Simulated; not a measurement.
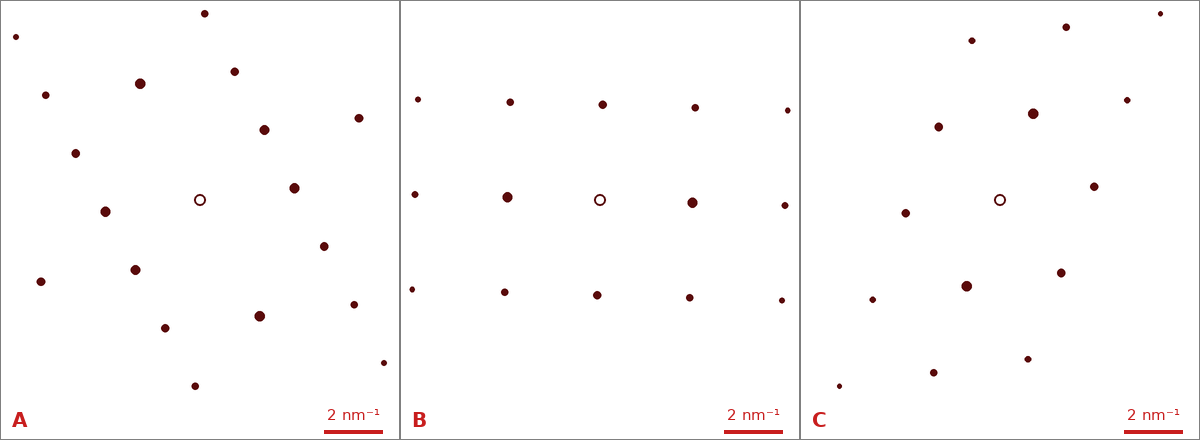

Computed electron diffraction patterns, 300 kV, single scattering only, B = 0.5 Å².

All three come from Y, space group I4_1/amd (No. 141), a = 6.18 Å, c = 3.44 Å. Structure: coordinates from a relaxation with DFT r2SCAN, scalar-relativistic, plane waves, PAW; the starting structure was generated, so it need not be a known form of this composition.

| atom | site | symmetry | x | y | z |
| --- | --- | --- | --- | --- | --- |
| Y | 4a | -4m2 | 0.0000 | 0.0000 | 0.0000 |

> Assign the zone axes [100], [101], [111] to A, B and C.

A is [111]: centred rectangular net of 1 -1 0 (itself extinct) at d = 4.37 Å and 1 0 -1 at d = 3.00 Å, at 69.9°. B is [101]: rectangular net of 0 2 0 at d = 3.09 Å and 1 0 -1 at d = 3.00 Å, at 90.0°. C is [100]: centred rectangular net of 0 2 0 at d = 3.09 Å and 0 1 1 at d = 3.00 Å, at 60.9°.

Run time: the r2SCAN cell relaxation behind this (2 atoms in its input) needed 2.5 min (wall time) on one thread (processor not recorded). The program was a development build.
